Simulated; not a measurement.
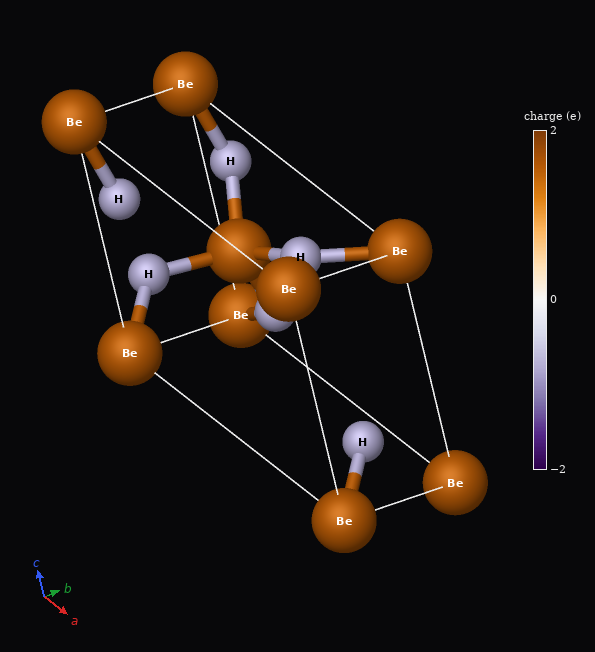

The crystal in a ball-and-stick representation, seen slightly off an axis. Thin lines show the cell (the run's own, in a reduced setting), with boundary atoms drawn in all their periodic places. The atoms of this BeH$_{2}$ cell are coloured by their Bader charge.

Results below were computed with DFT LDA, scalar-relativistic, plane waves, PAW; the settings were 420 eV cutoff, k-points about 0.27 Å⁻¹ apart, Gaussian smearing of 0.02 eV, no spin polarisation.

Question: Summarise the charge transfer.

Answer: Most positive: Be; most negative: H. Charges: about Be +1.6 e; H -0.8 e.

The model was built from a structure type filled with these elements by a generator (whether the compound takes this form wasn't checked). Earlier steps of the study may have refined or changed the cell and positions. An electronic-structure calculation with the program was run on it.

Time and hardware: the LDA single point behind this (6 atoms in its input) took 27 s (wall time) on 4 threads of Intel Xeon Platinum 8259CL (Skylake/Cascade Lake), with a peak memory of 0.41 GiB. The host was shared with other jobs. The program was a development build.
